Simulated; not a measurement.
Input file:

```
crystal:
  lattice:
    - [-1.8168034284, 1.8199757306, 2.5716519009]
    - [1.8168034284, -1.8199757306, 2.5716519009]
    - [1.8168034284, 1.8199757306, -2.5716519009]
  atoms:
    - { symbol: Sn, position: [0.5, 0.5, 0.0] }
    - { symbol: O, position: [0.2499594463, 0.7499594463, 0.5] }
    - { symbol: O, position: [0.7500405537, 0.2500405537, 0.5] }
basis:
  ecutwfc: 420
kpoints:
  mp_grid: { grid: [18, 18, 18] }
  band_path:
    path:
      - [[0.0, 0.0, 0.0], [0.5, 0.5, -0.5], [0.37477613, 0.62522387, -0.37477613]]
      - [[-0.37477613, 0.37477613, 0.37477613], [0.0, 0.0, 0.0], [0.37521226, -0.37521226, 0.37521226]]
      - [[0.62478774, 0.37521226, -0.37521226], [0.5, 0.5, -0.5]]
      - [[0.0, 0.0, 0.0], [0.0, 0.5, 0.0], [0.25, 0.25, 0.25], [0.5, 0.0, 0.0], [0.0, 0.0, 0.0], [0.0, 0.0, 0.5], [0.25, 0.25, 0.25]]
    npoints: 14
hamiltonian:
  xc: pbe
scf:
  occupations: { method: gaussian, width: 0.1 }
  n_extra_bands: 7
output:
  forces: true
  stress: true
  eigenvalues: true
  populations: true
  dos: { projected: true, de: 0.02, nscf_kmesh: { grid: [22, 22, 22] } }
  bader: true
  write_density: true
  write_potential: true
  elf: true
  volumetric_format: npy
```

Launched as:

```sh
dft run input.yaml --threads 1 --pin off --max-ram 2560MiB --backend cpu --events-out ev --progress --plain --runs-dir out
```

Below, planes, directions and counts refer to the conventional cell (a = 5.14 Å, b = 5.14 Å, c = 5.14 Å, α = 90.00°, β = 90.00°, γ = 89.90°).

Space group Fm-3m (the run itself found Immm); a structure generated by program, which may or may not match a known phase.

The calculation used an electronic-structure code, DFT PBE, scalar-relativistic, plane waves, PAW.

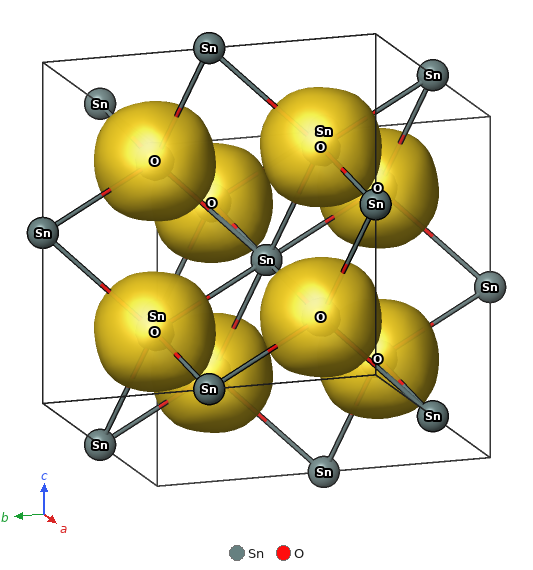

SnO2. Isosurface of the electron localisation function at 0.6 (yellow), seen at an oblique angle. Core shells and regions of very low density are left out. Sticks mark near contacts.

Q: What do the ELF domains correspond to?

A: At this value the surface marks out eight regions wrapped around O (the valence shell of each), counted in one cell of 12 atoms. Regions shared between cells count once. Profiles from the grid: Sn–O (2.23 Å): the ELF peaks at about 0.85 in the valence shell of O, 0.6 Å from its nucleus, and is about 0.25 at the midpoint (no shared electron pair shows on this line).

Q: Which way does charge flow, and how much by Bader's partition?

A: Electrons move from Sn towards O. Bader charges: Sn +2.41 and O −1.21 e.

The PBE single point behind this (3 atoms in its input) took 70 s of wall time on one thread of Arm Neoverse V2, with a peak memory of 0.93 GiB. The host was shared, and the program was a development build.
